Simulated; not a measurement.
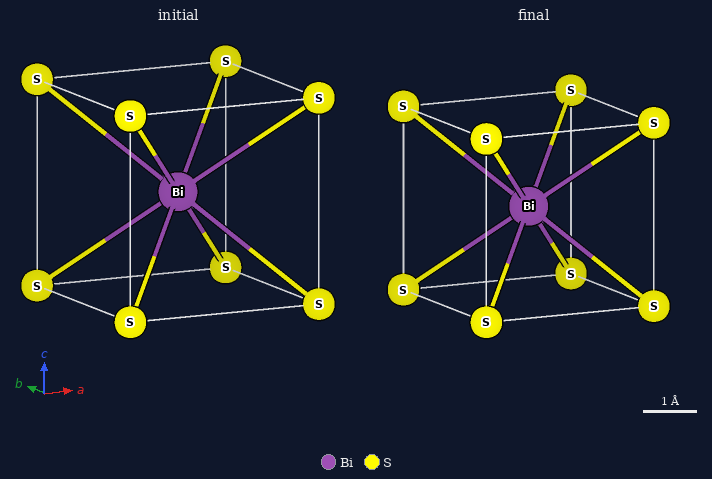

The structure of solid BiS (a generated structure, set up in Pm-3m) before (left) and after (right) a relaxation, at one scale.

The picture is a ball-and-stick view of the cell of the calculation, seen from a free direction.

The run lets cell and atoms move.

The calculation used Kohn-Sham DFT of a periodic cell, PBE0, built-in PAW.

Input file:
```yaml
crystal:
  lattice:
    - [4.00294434, 0.0, 0.0]
    - [0.0, 4.00294434, 0.0]
    - [0.0, 0.0, 4.00294434]
  atoms:
    - { symbol: Bi, position: [0.5, 0.5, 0.5] }
    - { symbol: S, position: [0.0, 0.0, 0.0] }
hamiltonian:
  xc: pbe0
  pseudopotentials: { kind: paw }
kpoints:
  mp_grid: { grid: [4, 4, 4] }
scf:
  occupations: { method: fermi_dirac, width: 0.05 }
output:
  forces: true
  stress: true
  eigenvalues: true
relax:
  f_tol: 0.01
  max_steps: 40
  cell: { stress_tol: 0.05 }
```

### Summarise the run.

No atom moves by more than 0.005 Å relative to the cell. Cell: a = b = c 4.003 → 3.557 Å (−11.1 %). Volume −29.8 %. Among the contacts that change: Bi–S 3.467 → 3.081 Å. The space group stays Pm-3m (No. 221). After 4 accepted moves (5 points after the start) the energy has fallen by 561 meV per atom. All forces vanish by symmetry, so only the cell relaxes. The pressure goes from −13.45 to 0.01 GPa. The SCF was repeated once at an unchanged geometry on a basis and grid sized afresh for the cell, which shifted the energy by 1.0 meV per atom at most.

Limits of the set-up: the k-point mesh may be coarse for a cell with partly filled bands.

Time and hardware: the PBE0 cell relaxation behind this (2 atoms in its input) needed 38 s of wall time on one NVIDIA H100 GPU, with 2 threads of AMD EPYC 7R13 (Zen 3). The host was shared with other jobs. The program was a development build.
